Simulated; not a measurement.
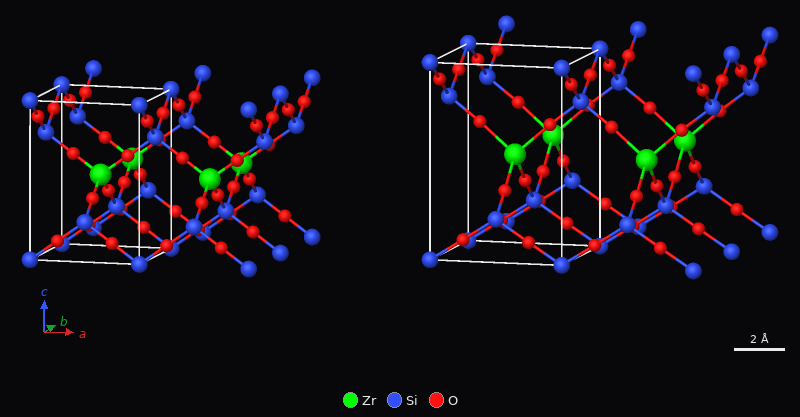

Two geometries of a crystal of ZrSi$_{3}$O$_{8}$ (a generated structure, set up in P-4m2) (coarse preliminary run), drawn at one scale. One is the start of a relaxation, the other its converged end. A ball-and-stick model of the cell of the calculation, repeated 2 × 2 × 1 with one cell outlined, seen slightly off an axis.

Level of theory: DFT PBE, scalar-relativistic, plane waves, PAW. Settings: plane-wave cutoff 420 eV; k-point mesh 4 × 4 × 4; occupations gaussian; smearing width 0.1 eV; no spin polarisation; cell and atoms relaxed; force threshold 0.04 eV/Å; at most 70 steps.

Which one is relaxed?

Answer. The right one is the relaxed one. The largest moves relative to the cell, 0.28 Å, are those of O atoms. By element the largest moves are O 0.28 Å, Si 0.24 Å. Zr stays in place. The volume changes by +79.9 %, with a = b 4.570 → 5.506 Å (+20.5 %), c 6.463 → 8.009 Å (+23.9 %). Among the contacts that change: Si–Zr 2.799 → 3.554 Å, O–Zr 1.399 → 1.937 Å, Si–Si 2.799 → 3.266 Å, O–Si 1.399 → 1.635 Å. Bond angles that change, for instance: O–Zr–O 109.5° → 98.4°, O–Si–O 109.5° → 115.6°, O–Zr–O 109.5° → 115.3°. The space group stays P-4m2 (No. 115). The energy falls by 60.398 eV per cell of the calculation in 11 accepted moves (14 points after the start). The largest force component goes from 32 to 0.018 eV/Å. The pressure goes from 237.76 to 0.11 GPa. The line search rejected the trial step at point 6 of the run, counted from 0. At 2 points the geometry stayed and the basis and grid were re-selected for the new cell (energy shift of 3.323 eV per cell of the calculation at most each time).

Timing: the PBE cell relaxation behind this (12 atoms in its input) took 3.8 min on one thread of Arm Neoverse V1, with a peak memory of 0.52 GiB. Launch command: `dft run input.yaml --threads 1 --pin off --max-ram 2560MiB --backend cpu --events-out ev --progress --plain --runs-dir out`. The host was shared with other jobs. The program was a development build.
